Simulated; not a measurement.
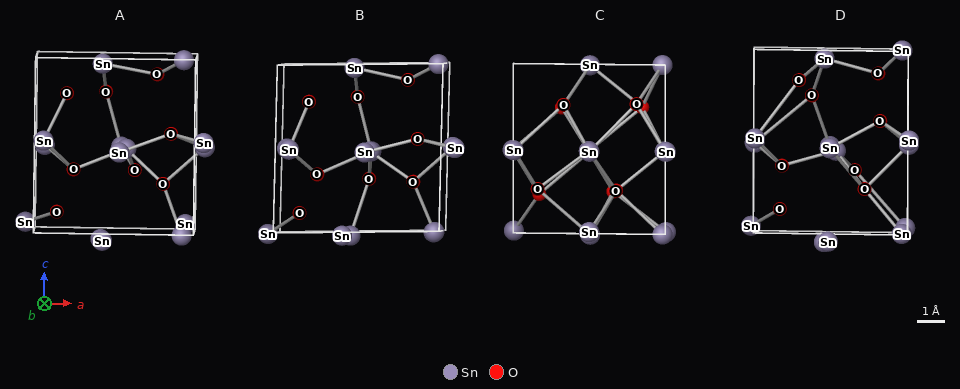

4 geometries from one relaxation of solid SnO (built on the NiAs type), in shuffled order. Style: ball-and-stick. Shown: the cell of the calculation, along the b axis.

Case: shaken.

All numbers below come from an electronic-structure code, DFT, PBEsol, plane waves, PAW. Set-up: plane-wave cutoff 420 eV; k-point mesh 6 × 6 × 4; occupations fermi dirac; smearing width 0.05 eV; no spin polarisation; cell and atoms relaxed; force threshold 0.01 eV/Å; at most 120 steps.

> Put them in the order of the run, from the start to the converged end.

C, D, A, B. They are steps 0, 6, 12, 45, at +403 meV per atom, +100 meV per atom, +33.6 meV per atom relative to the last. Over 36 accepted moves (45 points after the start) the energy falls by 403 meV per atom. The largest force component goes from 1.5 to 0.0024 eV/Å. The pressure goes from 1.93 to 0.00 GPa. The line search rejected the trial steps at points 15, 18, 26, 30, 41 of the run, counted from 0. At 4 points the geometry stayed and the basis and grid were re-selected for the new cell (energy shift of 10.9 meV per atom at most each time). The atom that moves furthest relative to the cell is an O atom (1.54 Å roughly along [1 −1 −3]). Largest moves by element: O 1.54 Å, Sn 1.01 Å. The drawn cell changes as follows: a 6.635 → 7.054 Å (+6.3 %), b 6.797 → 7.089 Å (+4.3 %), c 6.416 → 6.356 Å (−0.9 %), α 89.6° → 88.8°, β 90.7° → 88.7°, γ 119.8° → 115.1°; the volume changes by +14.5 %. Some distances before and after: O–Sn 2.489 → 4.403 Å, O–Sn 2.492 → 4.310 Å, O–Sn 2.388 → 4.124 Å, O–Sn 2.597 → 4.250 Å. Near contacts open: O–Sn (2.39 → 4.12 Å), O–Sn (2.46 → 3.86 Å), O–Sn (2.49 → 3.66 Å), O–Sn (2.49 → 4.31 Å). Among the angles between lasting bonds that change: Sn–O–Sn 82.6° → 122.8°, Sn–O–Sn 88.5° → 121.3°, Sn–O–Sn 92.1° → 124.7°. The space group stays P1 (No. 1). Cost: 6 min on 1 × NVIDIA H100 80GB HBM3 with 2 threads of AMD EPYC 7R13 Processor (Zen 3), on a shared host, peak memory 1.4 GiB.
